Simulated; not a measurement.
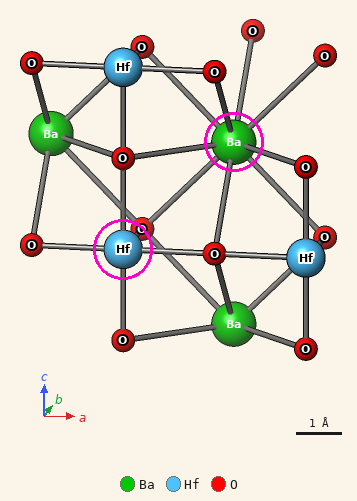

Perfect BaHfO$_{3}$. The picture is a ball-and-stick view of the atoms within 4.6 Å of one point, in a slice 4.2 Å thick across the line of sight, seen slightly off an axis.

The calculation used DFT, PBEsol, PAW, plane waves. (plane-wave cutoff 420 eV; k-point mesh 1 × 1 × 1; mesh shifted by (0.25, 0.25, 0.25); no spin polarisation) Fermi-Dirac smearing of 0.01 eV. The axes drawn are those of the host's conventional cell.

A barium atom is replaced by cadmium and a hafnium atom is replaced by barium, the two sites 3.6 Å apart at the ringed places, in charge state 0. The supercell has 40 sites, and the atoms are relaxed at the host's cell.

Q: How do the neighbours respond?

A: In the host the Ba atom has 12 O at 2.94 Å; the Cd atom ends with 5 O at 2.27 to 2.59 Å. In the host the Hf atom has 6 O at 2.08 Å; the Ba atom ends with 6 O at 2.25 to 2.65 Å. Of the host's atoms, an oxygen atom moves furthest from its site, by 0.90 Å. The Cd atom itself moves about 0.66 Å from where it was put, the exact value depending on how a shift of the host is counted. The Ba atom itself moves about 0.53 Å from where it was put, the exact value depending on how a shift of the host is counted.

The relaxed defect, seen from the same direction:

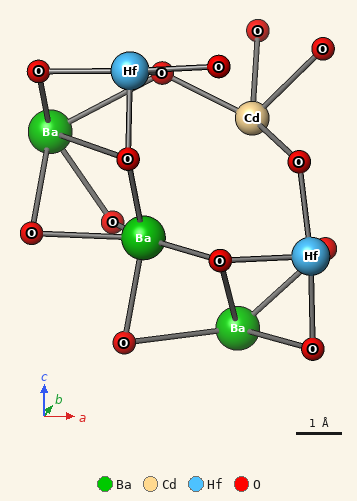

Limits of the set-up: the periodic images lie only 8.3 Å apart, so the values are limited by the cell's size.

The PBEsol relaxation behind this (40 atoms in its input) took 1.8 min of wall time on 7 threads of Arm Neoverse V2. Launch command: `dft run in.yaml --threads 7 --pin off --max-ram 13300MiB --runs-dir r --events-out ev --progress --plain`. The machine was shared, so the time is rough. The program was a development build.
